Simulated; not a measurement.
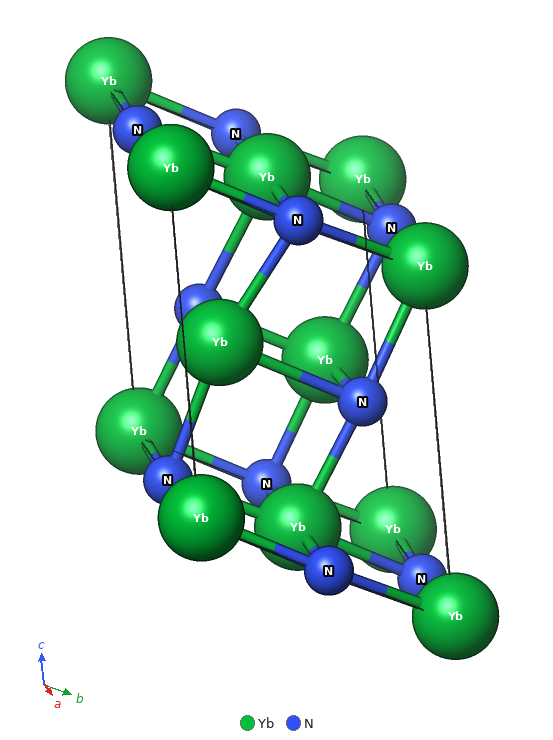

Crystal structure, ball-and-stick style, seen slightly off an axis. The edges of the cell (the run's own, in a reduced setting) are marked.

```
CELL_PARAMETERS angstrom
0.02267 -0.01321 4.60156
-4.65960 -0.04822 -0.02267
2.27025 -4.69973 -2.27624
ATOMIC_POSITIONS crystal
Yb 0.94478 0.02095 0.00774
Yb 0.53144 0.50243 0.01421
Yb 0.74120 0.20377 0.50954
Yb 0.25459 0.73436 0.48793
N 0.21707 0.24859 0.48892
N 0.75837 0.76028 0.50129
N 0.49586 0.99920 0.99784
N 0.01325 0.50641 0.01035
```

Run with an electronic-structure code, DFT, PAW plane waves, PBE+U and these settings: a 420 eV plane-wave basis, k-points about 0.38 Å⁻¹ apart, Gaussian smearing of 0.16 eV, U_eff = 4.67 eV on Yb f, collinear spins. The state is antiferromagnetic. The pressure of the cell is 22 GPa.

**Predict the Bader charges.**

Yb +1.74 to +1.77 e; N -1.76 e.

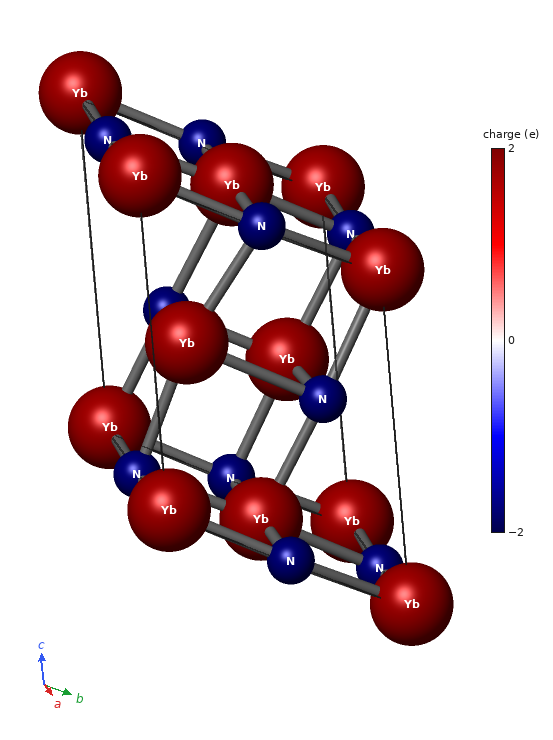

The atoms coloured by those charges.

The structure is a known structure type with the cell strained and the atoms shaken on purpose; no relaxation was done. The program was used for an electronic-structure calculation on it.

At this level of theory the cell isn't at rest (compressed, at 22 GPa and force components up to 5.1 eV/Å), so its distances can differ from those at equilibrium, the more so the softer the solid, and its magnetic state may change on relaxation.

Time and hardware: the run behind this (8 atoms in its input) took 4.7 min of wall time on one thread (processor not recorded). The program was a development build.
